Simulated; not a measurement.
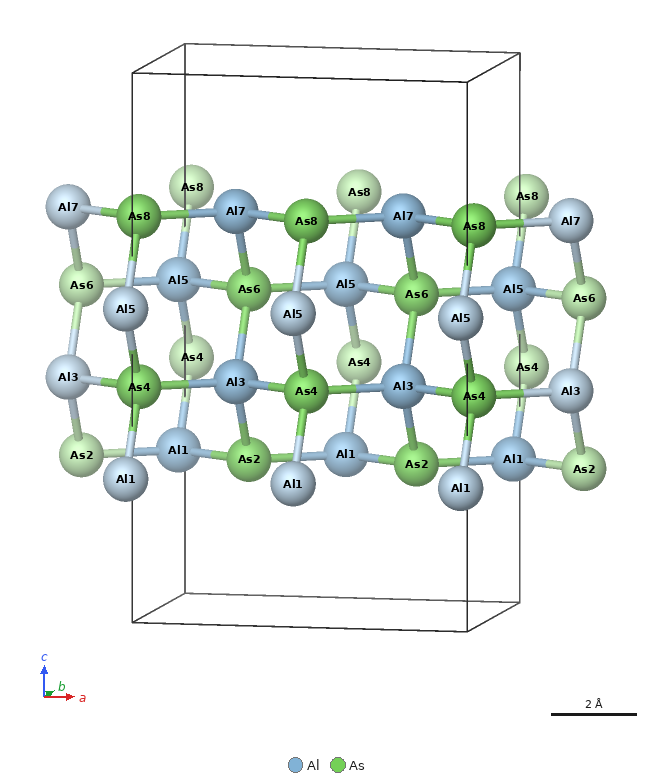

The input geometry of the first run (ball-and-stick view of the 2 × 1 repeat of the cell, with the vacuum cut short, seen slightly off an axis; neighbours outside the cell are drawn fainter; atoms are numbered from 1 in the order of the input).

## Two runs on AlAs

System: AlAs (slab, 8 atoms in the cell).
Method of the first run: DFT, PBE, PAW with the program's default frozen-core files, scalar-relativistic, no spin polarisation.

Text and figures count atoms from 1; the logs count them from 0 in places.

### The input, the first run
```yaml
crystal:
  lattice:
    - [4.0506544831, 0.0, 0.0]
    - [0.0, 5.7284905064, 0.0]
    - [0.0, 0.0, 22.076]
  atoms:
    - { symbol: Al, position: [0.0, 0.875, 0.3623849039] }
    - { symbol: As, position: [0.5, 0.625, 0.3623849039] }
    - { symbol: Al, position: [0.5, 0.375, 0.4541283009] }
    - { symbol: As, position: [0.0, 0.125, 0.4541283009] }
    - { symbol: Al, position: [0.0, 0.875, 0.5458716985] }
    - { symbol: As, position: [0.5, 0.625, 0.5458716985] }
    - { symbol: Al, position: [0.5, 0.375, 0.6376150961] }
    - { symbol: As, position: [0.0, 0.125, 0.6376150961] }
kpoints:
  mp_grid: { grid: [8, 5, 1] }
scf:
  occupations: { method: fermi_dirac, width: 0.02 }
hamiltonian:
  xc: pbe
  pseudopotentials: { kind: paw }
output:
  forces: true
  stress: true
  eigenvalues: true
  populations: true
efield:
  axis: 3
  amplitude: 0
  dipole_correction: true
```

Command:
```bash
dft run input.yaml --threads 3 --pin off --max-ram 8192MiB --backend cpu --events-out ev --progress --plain --runs-dir out
```

Hardware: 3 threads of Intel Xeon (Sapphire Rapids), 64 GiB of memory available, shared host.

### Output, shortened to warnings, some set-up lines, iterations and results (the first run)
```
Basis set: ecut = 420 eV, 10059 PW (Γ), exchange–correlation on 60×80×300 points (8 copies of the dense FFT grid, shifted against one another)
Symmetry: 2 space group operations
k-points: 15 of 40 (time reversal used)
Initial density: superposition of atomic densities (neutral atoms: chi_scale 0, normalization atom), corrected by the library's trained network
[...]
SCF iter   1: F=—  HF=-21575.073356 eV  |F-HF|=—  |Δ(HF+E_count)|=         —  Δρ=1.37e-3  dr2=2.02e-2  ethr=1.77e-3  p=-0.000 e·Å  D=-2.10e-10 V/Å  ΔV_dip=0.00 eV  …
SCF iter   2: F=—  HF=-21575.073548 eV  |F-HF|=—  |Δ(HF+E_count)|=   1.92e-4  Δρ=6.96e-4  dr2=3.71e-3  ethr=2.81e-5  p=0.000 e·Å  D=6.77e-5 V/Å  ΔV_dip=-0.00 eV  …
SCF iter   3: F=—  HF=-21575.074683 eV  |F-HF|=—  |Δ(HF+E_count)|=   1.14e-3  Δρ=2.75e-4  dr2=7.98e-4  ethr=5.15e-6  p=-0.001 e·Å  D=-2.81e-4 V/Å  ΔV_dip=0.01 eV  …
SCF iter   4: F=—  HF=-21575.074894 eV  |F-HF|=—  |Δ(HF+E_count)|=   2.11e-4  Δρ=1.05e-4  dr2=5.78e-4  ethr=1.11e-6  p=0.002 e·Å  D=8.49e-4 V/Å  ΔV_dip=-0.02 eV  …
SCF iter   5: F=—  HF=-21575.074908 eV  |F-HF|=—  |Δ(HF+E_count)|=   1.39e-5  Δρ=8.09e-5  dr2=4.66e-4  ethr=8.02e-7  p=-0.002 e·Å  D=-7.97e-4 V/Å  ΔV_dip=0.02 eV  …
SCF iter   6: F=—  HF=-21575.074888 eV  |F-HF|=—  |Δ(HF+E_count)|=   2.05e-5  Δρ=3.87e-5  dr2=7.56e-5  ethr=6.48e-7  p=-0.001 e·Å  D=-2.96e-4 V/Å  ΔV_dip=0.01 eV  …
SCF iter   7: F=—  HF=-21575.075054 eV  |F-HF|=—  |Δ(HF+E_count)|=   1.67e-4  Δρ=1.32e-5  dr2=4.48e-6  ethr=1.05e-7  p=-0.000 e·Å  D=-6.42e-5 V/Å  ΔV_dip=0.00 eV  …
SCF iter   8: F=—  HF=-21575.075056 eV  |F-HF|=—  |Δ(HF+E_count)|=   1.54e-6  Δρ=3.70e-6  dr2=1.21e-7  ethr=6.22e-9  p=-0.000 e·Å  D=-6.84e-6 V/Å  ΔV_dip=0.00 eV  …
SCF iter   9: F=-21575.075056 eV  HF=-21575.075056 eV  |F-HF|=1.34e-9  |Δ(HF+E_count)|=   1.93e-7  Δρ=8.90e-7  dr2=8.61e-9  ethr=1.39e-10  p=-0.000 e·Å  D=-2.02e-6 V/Å  …
SCF 1 converged in 9 iterations: F = -21575.075056 eV  dr2 = 8.61e-9
SCF converged after 9 iterations
Free energy (F): -21575.075056 eV
Harris-Foulkes:  -21575.075056 eV  (|F-HF|=1.34e-9)
Internal energy: -21575.075056 eV  (E = F + TS)
E sigma→0 (E₀):  -21575.075056 eV
Fermi energy:    -0.427332 eV
Dipole field:    D = 0.000027 V/Å  (p = 0.000077 e·Å, saw-weighted, corrected)
Work function:   Φ+ = 4.4009 eV   Φ− = 4.4015 eV
Levels:          The Fermi level and band energies are counted from a zero that moves with the ramp; work functions are not
--- Per-component energies (eV) ---
  E_band       = -1569.183979
  E_kinetic    = 495.490485
  E_local      = -39224.843405  (includes V_loc(G=0)·N_el)
  E_nonlocal   = -2640.350877
  E_hartree    = 19656.735122
  E_xc         = -470.203674
  E_vxc        = -425.242230  (∫ρ·V_xc dr)
  E_paw        = -9210.660012  (= ΣΔE_a)
  E_vpaw       = 912.294154  (= ΣTr[D̂ρ^β])
  E_aug_tail   = 0.000026  (compensation charges beyond the density's cutoff)
  E_efield     = 0.000000  (sawtooth field / dipole correction)
  E_vefield    = 0.000000  (∫n·V_field dr)
  E_ewald      = 9818.757279
  E_smearing   = -0.000000  (= −TS)
  E_closure    = -0.000000  (closes the sum)
  Σ components = -21575.075056   (vs F -21575.075056, Δ=0.00e0)
--- Forces (eV/Å), atoms counted from 1 ---
  atom   1  Al    -0.00000000    -0.98357230     1.33391097
  atom   2  As     0.00000000     0.32272811    -1.06729264
  atom   3  Al     0.00000000     0.12415136    -0.05229676
  atom   4  As     0.00000000     0.53670758    -0.57794636
  atom   5  Al     0.00000000     0.12414033     0.05231147
  atom   6  As     0.00000000     0.53670378     0.57791525
  atom   7  Al    -0.00000000    -0.98358597    -1.33391010
  atom   8  As     0.00000000     0.32272932     1.06728545
  max |Σ_I F_I| component: 2.27e-5 eV/Å
--- Stress (GPa, compression-positive) ---
       -0.787353      -0.000000      -0.000000
       -0.000000      -0.802603      -0.000007
       -0.000000      -0.000007      -0.107469
  P = ⅓ Tr σ = -0.5658 GPa (-5.658 kbar)
--- Löwdin populations: 8 sites ---
  site symbol       q [e]
     0     Al      2.5130
     1     As     15.4242
     2     Al      2.6118
     3     As     15.3151
     4     Al      2.6118
     5     As     15.3151
     6     Al      2.5130
     7     As     15.4242
  spilling = 0.003777 (of n_electrons = 72.000000)
```

For the second run the input was changed thus:
```diff
-  occupations: { method: fermi_dirac, width: 0.02 }
+  occupations: { method: tetrahedron_uncorrected }
+  initial_density: { chi_scale: 0.0 }
```

Predict how the results change.

The energy doesn't change within 0.01 meV per atom. The SCF takes 11 iterations against 9. The two runs start from different initial densities, which also moves the count.

### Output, shortened to warnings, some set-up lines, iterations and results (the second run)
```
Basis set: ecut = 420 eV, 10059 PW (Γ), exchange–correlation on 60×80×300 points (8 copies of the dense FFT grid, shifted against one another)
Symmetry: 2 space group operations
k-points: 15 of 40 (time reversal used)
Initial density: superposition of atomic densities (chi_scale 0, normalization cell)
[...]
SCF iter   1: F=—  HF=-21576.948307 eV  |F-HF|=—  |Δ(HF+E_count)|=         —  Δρ=2.46e-2  dr2=7.17e0  ethr=3.10e-3  p=-0.000 e·Å  D=-7.05e-12 V/Å  ΔV_dip=0.00 eV  …
SCF iter   2: F=—  HF=-21575.235757 eV  |F-HF|=—  |Δ(HF+E_count)|=    1.71e0  Δρ=1.08e-2  dr2=7.95e-1  ethr=3.10e-3  p=0.000 e·Å  D=5.43e-5 V/Å  ΔV_dip=-0.00 eV  …
SCF iter   3: F=—  HF=-21575.086893 eV  |F-HF|=—  |Δ(HF+E_count)|=   1.49e-1  Δρ=5.28e-3  dr2=1.73e-1  ethr=1.10e-3  p=-0.000 e·Å  D=-1.01e-4 V/Å  ΔV_dip=0.00 eV  …
SCF iter   4: F=—  HF=-21575.071367 eV  |F-HF|=—  |Δ(HF+E_count)|=   1.55e-2  Δρ=1.87e-3  dr2=1.99e-2  ethr=2.41e-4  p=0.001 e·Å  D=3.24e-4 V/Å  ΔV_dip=-0.01 eV  …
SCF iter   5: F=—  HF=-21575.073870 eV  |F-HF|=—  |Δ(HF+E_count)|=   2.50e-3  Δρ=5.41e-4  dr2=2.42e-3  ethr=2.76e-5  p=-0.003 e·Å  D=-1.02e-3 V/Å  ΔV_dip=0.02 eV  …
SCF iter   6: F=—  HF=-21575.075039 eV  |F-HF|=—  |Δ(HF+E_count)|=   1.17e-3  Δρ=2.99e-4  dr2=4.65e-3  ethr=3.36e-6  p=0.007 e·Å  D=2.51e-3 V/Å  ΔV_dip=-0.06 eV  …
SCF iter   7: F=—  HF=-21575.074898 eV  |F-HF|=—  |Δ(HF+E_count)|=   1.40e-4  Δρ=1.44e-4  dr2=1.27e-4  ethr=3.36e-6  p=-0.000 e·Å  D=-9.01e-5 V/Å  ΔV_dip=0.00 eV  …
SCF iter   8: F=—  HF=-21575.075031 eV  |F-HF|=—  |Δ(HF+E_count)|=   1.32e-4  Δρ=4.92e-5  dr2=1.58e-5  ethr=1.76e-7  p=-0.000 e·Å  D=-8.78e-6 V/Å  ΔV_dip=0.00 eV  …
SCF iter   9: F=—  HF=-21575.075056 eV  |F-HF|=—  |Δ(HF+E_count)|=   2.49e-5  Δρ=1.27e-5  dr2=1.81e-6  ethr=2.20e-8  p=0.000 e·Å  D=4.13e-6 V/Å  ΔV_dip=-0.00 eV  …
SCF iter  10: F=—  HF=-21575.075056 eV  |F-HF|=—  |Δ(HF+E_count)|=   4.84e-7  Δρ=4.36e-6  dr2=3.62e-7  ethr=2.52e-9  p=0.000 e·Å  D=1.65e-7 V/Å  ΔV_dip=-0.00 eV  …
SCF iter  11: F=-21575.075056 eV  HF=-21575.075056 eV  |F-HF|=1.40e-8  |Δ(HF+E_count)|=   5.09e-9  Δρ=1.47e-6  dr2=9.64e-9  ethr=1.39e-10  p=-0.000 e·Å  D=-2.20e-7 V/Å  …
SCF 1 converged in 11 iterations: F = -21575.075056 eV  dr2 = 9.64e-9
SCF converged after 11 iterations
Stability not checked: this state was not tested for a lower state beside it, because the mixer in use, unlike msr1, does not test its closes by its own steps (another_mixer; see scf.mixing.algorithm and scf.lower_state_search)
Free energy (F): -21575.075056 eV
Harris-Foulkes:  -21575.075056 eV  (|F-HF|=1.40e-8)
Internal energy: -21575.075056 eV  (E = F + TS)
E sigma→0 (E₀):  -21575.075056 eV
Fermi energy:    -0.829562 eV
Dipole field:    D = 0.000001 V/Å  (p = 0.000004 e·Å, saw-weighted, corrected)
Work function:   Φ+ = 4.8035 eV   Φ− = 4.8035 eV
Levels:          The Fermi level and band energies are counted from a zero that moves with the ramp; work functions are not
--- Per-component energies (eV) ---
  E_band       = -1569.176936
  E_kinetic    = 495.490346
  E_local      = -39224.842180  (includes V_loc(G=0)·N_el)
  E_nonlocal   = -2640.348528
  E_hartree    = 19656.733955
  E_xc         = -470.203541
  E_vxc        = -425.242079  (∫ρ·V_xc dr)
  E_paw        = -9210.662413  (= ΣΔE_a)
  E_vpaw       = 912.294036  (= ΣTr[D̂ρ^β])
  E_aug_tail   = 0.000026  (compensation charges beyond the density's cutoff)
  E_efield     = 0.000000  (sawtooth field / dipole correction)
  E_vefield    = 0.000000  (∫n·V_field dr)
  E_ewald      = 9818.757279
  E_smearing   = -0.000000  (= −TS)
  E_closure    = -0.000000  (closes the sum)
  Σ components = -21575.075056   (vs F -21575.075056, Δ=0.00e0)
--- Forces (eV/Å), atoms counted from 1 ---
  atom   1  Al    -0.00000000    -0.98357656     1.33390127
  atom   2  As     0.00000000     0.32271937    -1.06727815
  atom   3  Al     0.00000000     0.12415014    -0.05230810
  atom   4  As     0.00000000     0.53670628    -0.57791871
  atom   5  Al     0.00000000     0.12415008     0.05230893
  atom   6  As     0.00000000     0.53670558     0.57792074
  atom   7  Al    -0.00000000    -0.98357520    -1.33390057
  atom   8  As     0.00000000     0.32272073     1.06727877
  max |Σ_I F_I| component: 4.18e-6 eV/Å
--- Stress (GPa, compression-positive) ---
       -0.787335      -0.000000       0.000000
       -0.000000      -0.802603       0.000000
        0.000000       0.000000      -0.107472
  P = ⅓ Tr σ = -0.5658 GPa (-5.658 kbar)
--- Löwdin populations: 8 sites ---
  site symbol       q [e]
     0     Al      2.5130
     1     As     15.4242
     2     Al      2.6118
     3     As     15.3151
     4     Al      2.6118
     5     As     15.3151
     6     Al      2.5130
     7     As     15.4242
  spilling = 0.003777 (of n_electrons = 72.000000)
```

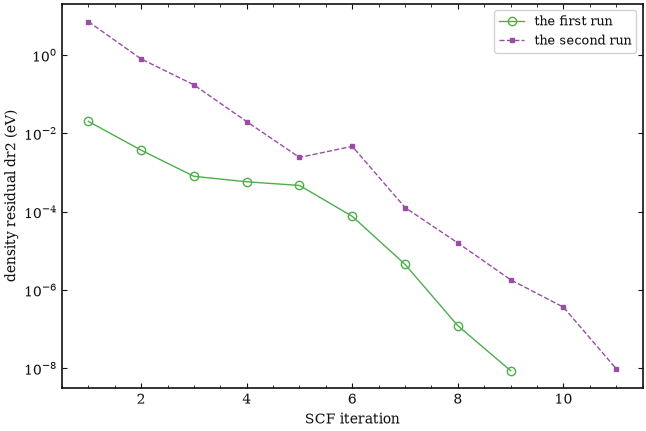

Convergence of the two runs: density residual dr2 against the SCF iteration. The first run takes 9 iterations in all, and the second run takes 11.

### The two runs side by side

| quantity | the first run | the second run |
| --- | --- | --- |
| outcome | converged | converged |
| free energy per atom (eV) | −2696.8844 | −2696.8844 |
| gap on the mesh (eV) | 0.76 | 0.76 |
| largest force (eV/Å) | 1.657 | 1.657 |
| SCF iterations | 9 | 11 |
| irreducible k-points | 15 | 15 |
| plane waves at Γ | 10059 | 10059 |
| wall time (shared host) | 10 s | 11 s |
